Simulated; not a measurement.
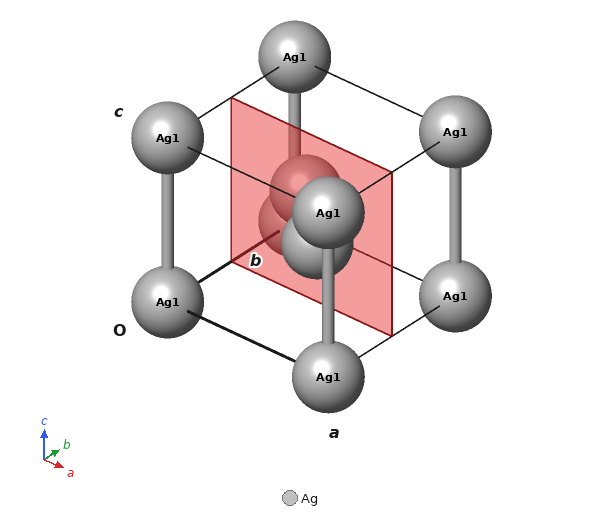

For Ag, the end point of a relaxation with DFT, PBE, plane waves (420 eV) with PAW, scalar-relativistic; the starting structure was generated, so it need not be a known form of this composition: the shaded plane is a symmetry element of the crystal. All values are computed from the atomic coordinates in the standard setting (tolerance 0.002 Å).

a = 4.726 Å, b = 4.726 Å, c = 2.831 Å, α = 90.00°, β = 90.00°, γ = 120.00°.

| atom | x | y | z |
| --- | --- | --- | --- |
| Ag1 | 0.0000 | 0.0000 | 0.0000 |
| Ag2 | 0.3333 | 0.6667 | 0.5000 |
| Ag3 | 0.6667 | 0.3333 | 0.5000 |

Q: Is it a mirror or a glide plane, and what is the operation?

A: It is a glide plane with glide vector (1/2, 0, 0), parallel to (0 1 0), through (1/2, 1/2, 1/2): x, y, z → x−y+1, −y+1, z.

Q: Onto which atom does it carry each atom (up to whole multiples of a, b and c)?

A: Ag1 → Ag1, Ag2 → Ag3, Ag3 → Ag2.

Q: What is the crystal's space group?

A: P6/mmm (No. 191).

Run time: the PBE relaxation behind this (3 atoms in its input) took 56 s (wall time) on one thread of Intel Xeon Platinum 8259CL (Skylake/Cascade Lake). The host was shared, and the program was a development build.
